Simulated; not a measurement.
## Electronic structure of MoSe$_{2}$ in real space

The calculation's input:

```
crystal:
  lattice:
    - [3.3229002458, 0.0, 0.0]
    - [-1.6614501229, 2.8777160271, 0.0]
    - [0.0, 0.0, 19.34]
  atoms:
    - { symbol: Se, position: [0.6666666667, 0.3333333333, 0.4141302983] }
    - { symbol: Mo, position: [0.3333333333, 0.6666666667, 0.4999999808] }
    - { symbol: Se, position: [0.6666666667, 0.3333333333, 0.5858697209] }
scf:
  occupations: { method: fixed }
  n_extra_bands: 6
output:
  write_density: true
  write_potential: true
  elf: true
  volumetric_format: npy
kpoints:
  mp_grid: { grid: [12, 12, 1] }
efield:
  axis: 3
  dipole_correction: true
hamiltonian:
  xc: pbe
  pseudopotentials: { kind: paw_fr }
magnetization:
  noncollinear: true
  spin_orbit: true
```

Launched as:

```sh
dft run input.yaml --threads 2 --pin off --max-ram 6144MiB --backend cpu --events-out ev --progress --plain --runs-dir out
```

Theory: DFT PBE, spin-orbit coupling, plane waves, PAW.

The density is the valence pseudo-density of a PAW calculation; it isn't the true density close to the nuclei.

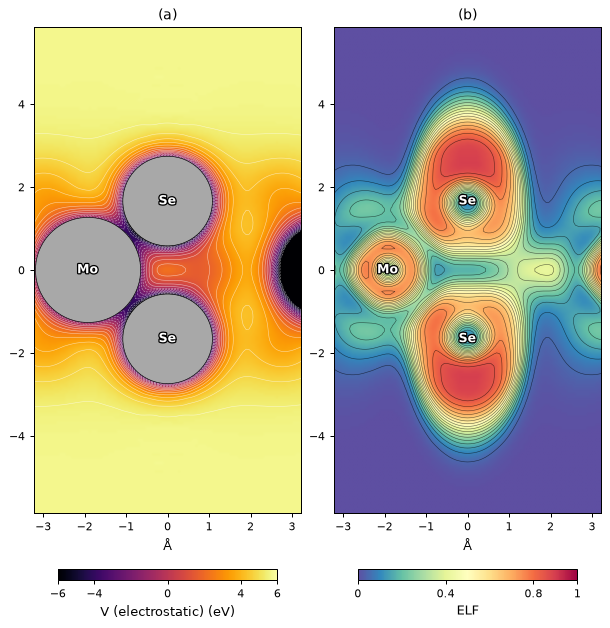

Figure 1. (a) electrostatic potential energy of an electron; (b) ELF on the (110) plane of the calculation cell, a cut from vacuum to vacuum. Grey discs cover the atomic cores in the potential map.

What does the map show?

Answer. The plane passes through Se and Mo nuclei. Mo–Se (2.54 Å): the ELF is about 0.50 at the midpoint. The features right at Mo lie inside the PAW spheres, where the map follows smoothed inner orbitals and isn't to be read closely. Outside the cores the potential energy rises away from the atoms and is highest in the vacuum; its zero is arbitrary.

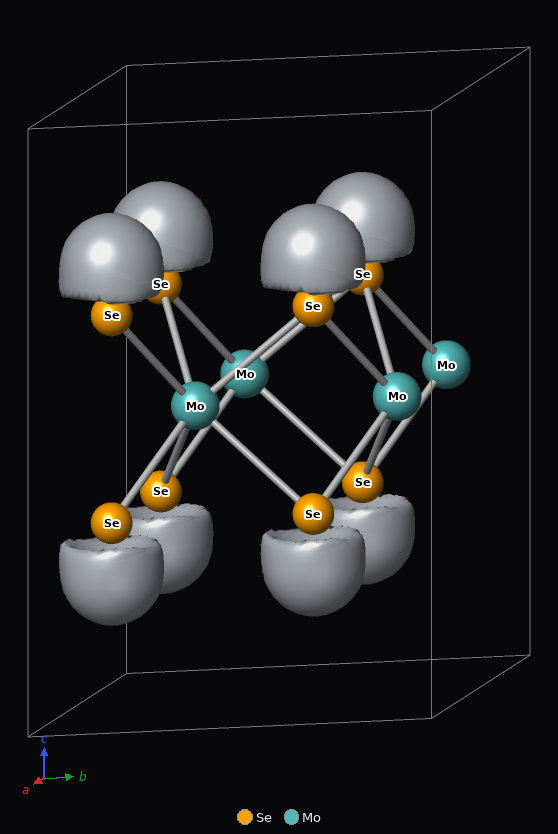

Figure 2. Isosurface of the electron localisation function at 0.8 (grey), seen slightly off an axis. Only the valence region is drawn (cores and ρ < 0.01 e/Å³ removed). Sticks mark near contacts.

Describe the localisation domains.

Answer. The ELF exceeds this value in two lobes on Se, pointing away from the bonds (lone pairs), counted in one cell of 3 atoms. Counts are for one cell; the picture repeats the cell along the surface.

Does the calculation give a band gap?

Answer. It is gapped, with a Kohn–Sham gap of 1.3 eV on the k-point mesh, an upper bound to the gap of this method.

Time and hardware: the PBE single point with spin-orbit coupling behind this (3 atoms in its input) took 30 s of wall time on 2 threads of Intel Xeon Platinum 8375C (Ice Lake), with a peak memory of 1 GiB. The host was shared with other jobs. The program was a development build.
